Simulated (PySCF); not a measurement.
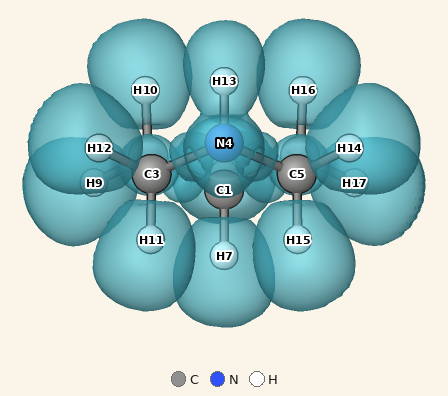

C5H11N. Isosurface of the electron localisation function at 0.75 (cyan), seen from one side. Only the valence region is drawn (cores and ρ < 0.01 e/Å³ removed).

Geometry: GFN2-xTB.

Level of theory: PBE0/def2-SVPD, SCF density, gas phase (PySCF).

```xyz
17

C     1.0578   -0.7171    0.4185
C    -0.0816   -1.3468   -0.3811
C    -1.3805   -0.5732   -0.1240
N    -1.2669    0.8424   -0.4240
C    -0.1827    1.4540    0.3226
C     1.1692    0.7699    0.0856
H     0.8544   -0.8322    1.4862
H     1.9996   -1.2250    0.1981
H    -0.2096   -2.3940   -0.1016
H     0.1567   -1.3088   -1.4480
H    -1.6539   -0.6611    0.9323
H    -2.1968   -0.9851   -0.7228
H    -1.0925    0.9588   -1.4192
H    -0.1315    2.5103    0.0468
H    -0.4425    1.3901    1.3841
H     1.4553    0.8888   -0.9634
H     1.9383    1.2410    0.6999
```

Question: Where are the electrons localised?

Answer: The surface consists of four regions between bonded C–C atoms (shared pairs), ten regions around hydrogen nuclei and one joined region spread over several atoms (H, N), in which their bonds and any lone pairs are merged.

Values along some short contacts:
C–N (1.45 Å): the ELF peaks at about 0.95 between the atoms (localised, covalent bonding). C–C (1.53 Å): the ELF peaks at about 0.95 between the atoms (a shared electron pair).

Time and hardware: the TDDFT PBE0/def2-SVPD run behind this (17 atoms in its input) took 30 s of wall time on one thread of Intel Xeon Platinum 8375C, with a peak memory of 0.85 GiB. The host was shared, so the time is rough.
